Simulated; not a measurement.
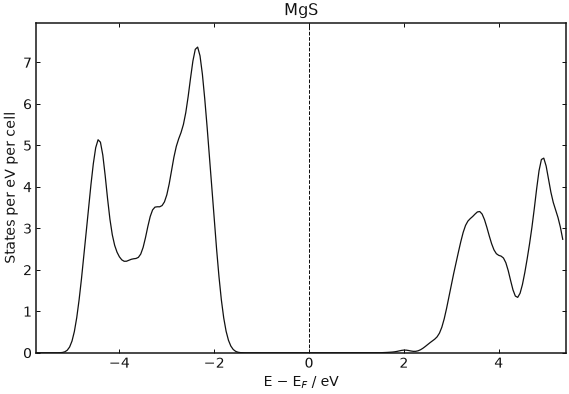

Describe the figure.

Density of states of MgS, space group P6_3mc, 4 atoms in the cell, wurtzite type. DFT, PBE, plane waves, PAW, no spin polarisation, 12×12×4 k mesh, 420 eV cutoff. Energies are counted from the Fermi level. The curve is built from the levels of the k mesh with Gaussians 0.3 eV wide, which also blur the band edges.

There is a gap; over the k points computed it is 3.47 eV (direct among those points). The upper group of valence states starts about 3.2 eV under the valence-band top (which lies at −1.7 eV on this axis), with a gap beneath it; it holds about 12 electrons a cell. Within the window shown, the tallest peak of the filled states lies 0.6 eV under the valence-band top, at about 7.4 states per eV and cell.

Time and hardware: the PBE single point behind this (4 atoms in its input) needed 4.8 s on 2 threads of Arm Neoverse V2. The host was shared, and the program was a development build.
